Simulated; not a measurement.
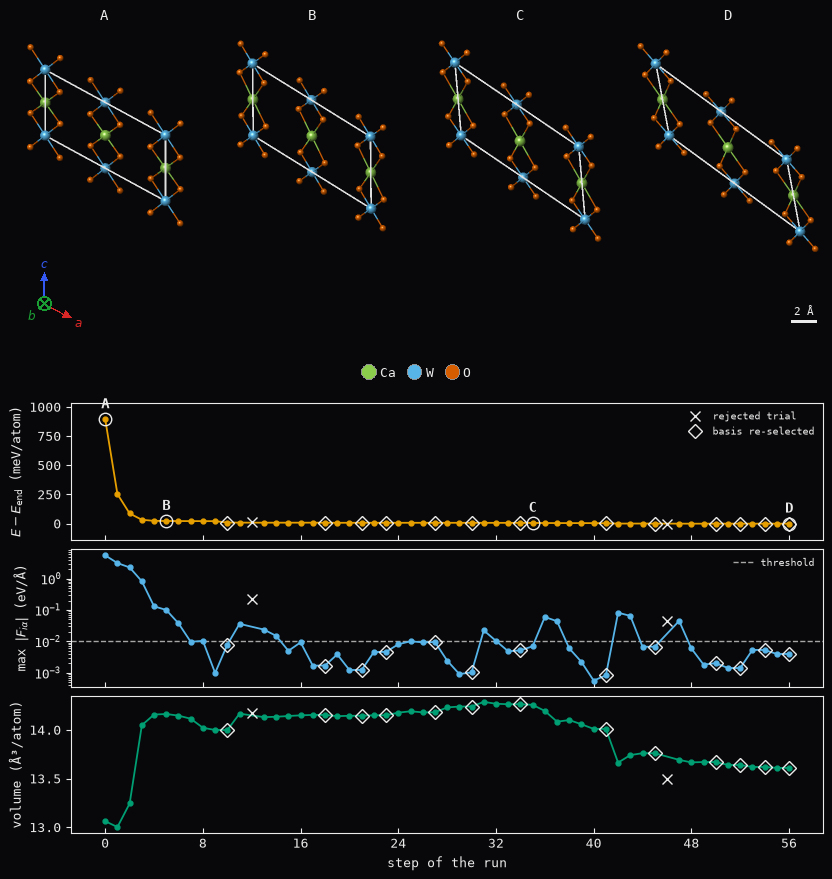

Frames of a relaxation of solid CaWO4 (built on the CaPbI4-12 type type), marked on the history of the run. A ball-and-stick model of the conventional cell (2 times the calculation's cell), seen along the b axis. Lengths and directions refer to the drawn axes.

Computed with DFT, PBEsol, plane waves, PAW. (plane-wave cutoff 420 eV; k-point mesh 8 × 8 × 4; occupations fermi dirac; smearing width 0.03 eV; no spin polarisation; cell and atoms relaxed; force threshold 0.01 eV/Å; at most 120 steps)

Question: Describe the path.

Answer: After 41 accepted moves (56 points after the start) the energy has fallen by 894 meV per atom. The largest force component goes from 5.5 to 0.004 eV/Å. The pressure goes from −9.35 to −0.01 GPa. The line search rejected the trial steps at points 12, 46 of the run, counted from 0. The SCF was repeated 13 times at an unchanged geometry on a basis and grid sized afresh for the cell, which shifted the energy by 12.0 meV per atom at most. The largest moves relative to the cell, 0.86 Å, are those of O atoms. Ca and W stay in place. The volume changes by +4.2 %, with a 11.055 → 13.105 Å (+18.5 %), b 3.039 → 3.089 Å (+1.6 %), c 5.313 → 5.896 Å (+11.0 %), β 118.6° → 136.8°. Near-neighbour distances that change, for instance: Ca–O 2.101 → 2.442 Å, O–W 2.162 → 1.860 Å, Ca–W 3.060 → 3.328 Å, O–W 2.159 → 1.985 Å. Bond angles that change, for instance: O–Ca–O 89.7° → 68.3°, O–Ca–O 90.3° → 111.7°, Ca–O–W 91.6° → 107.7°. The space group stays C2/m (No. 12). The run took 5.2 min on 2 threads of Arm Neoverse V1 (shared host), peak memory 0.52 GiB. Energy changes below include the shifts from bases selected anew. From step 0 to 5: O atoms move most (0.47 Å), volume +8.4 %, energy −871 meV per atom. From step 5 to 35: O atoms move most (0.15 Å), volume +0.7 %, energy −16.6 meV per atom. From step 35 to 56: O atoms move most (0.24 Å), volume −4.5 %, energy −6.1 meV per atom.

```tsv
step	E − E(0), meV/atom	largest force component, eV/Å	pressure, GPa	volume, Å³/atom	note
0	0.00	5.4765	-9.35	13.063	
1	-640.83	3.1209	-1.51	13.003	
2	-806.76	2.2623	13.96	13.245	
3	-860.87	0.8202	-2.14	14.049	
4	-870.05	0.1311	-0.13	14.158	
5	-871.50	0.1001	0.08	14.164	
6	-871.90	0.0376	0.06	14.147	
7	-872.07	0.0097	-0.02	14.115	
8	-872.50	0.0103	-0.04	14.022	
9	-872.59	0.0010	0.00	13.999	
10	-884.63	0.0079	1.12	13.999	same geometry, new basis
12	-882.94	0.2251	0.59	14.177	rejected
15	-885.72	0.0050	0.00	14.143	
17	-885.68	0.0017	0.00	14.154	
20	-886.62	0.0012	0.00	14.145	
22	-886.70	0.0046	0.01	14.151	
25	-886.65	0.0101	0.02	14.192	
27	-886.89	0.0096	0.02	14.181	same geometry, new basis
29	-886.73	0.0009	0.00	14.240	
32	-887.19	0.0104	0.01	14.269	
34	-887.78	0.0052	0.04	14.264	same geometry, new basis
37	-889.15	0.0438	0.15	14.085	
39	-889.39	0.0022	-0.02	14.058	
41	-890.78	0.0008	0.10	14.011	same geometry, new basis
44	-893.31	0.0068	0.02	13.761	
46	-894.34	0.0439	0.26	13.494	rejected
49	-894.25	0.0018	0.00	13.670	
51	-894.22	0.0014	-0.01	13.640	
54	-894.13	0.0053	0.01	13.620	same geometry, new basis
56	-894.14	0.0040	-0.01	13.610	same geometry, new basis
```
